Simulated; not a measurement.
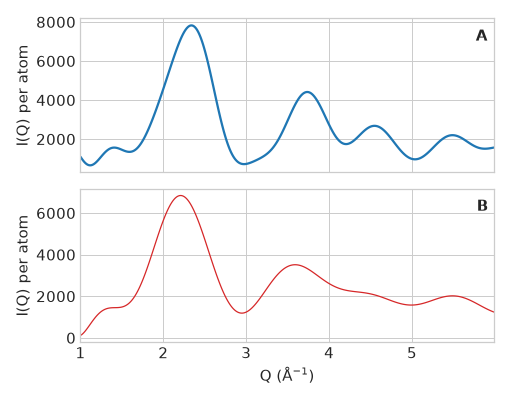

X-ray scattering of spheres cut from the crystal structure of Lu (Pm-3n, a = 6.262 Å, b = 6.262 Å, c = 6.262 Å, α = 90.00°, β = 90.00°, γ = 90.00°), calculated atom by atom with the Debye equation (B = 0.5 Å², no relaxation of the surface). It is based on the input geometry of an electronic-structure calculation (not necessarily at equilibrium); the starting structure was generated, so it need not be a known form of this composition.

Q: The spheres are 10 and 14 Å across. Which curve is which?

A: curve A: 14 Å (39 atoms); curve B: 10 Å (13 atoms). Peak widths go roughly as 2π/D, so the largest sphere has the sharpest peaks.

The run behind this (8 atoms in its input) took 30 s (wall time) on 2 threads (processor not recorded). The program was a development build.
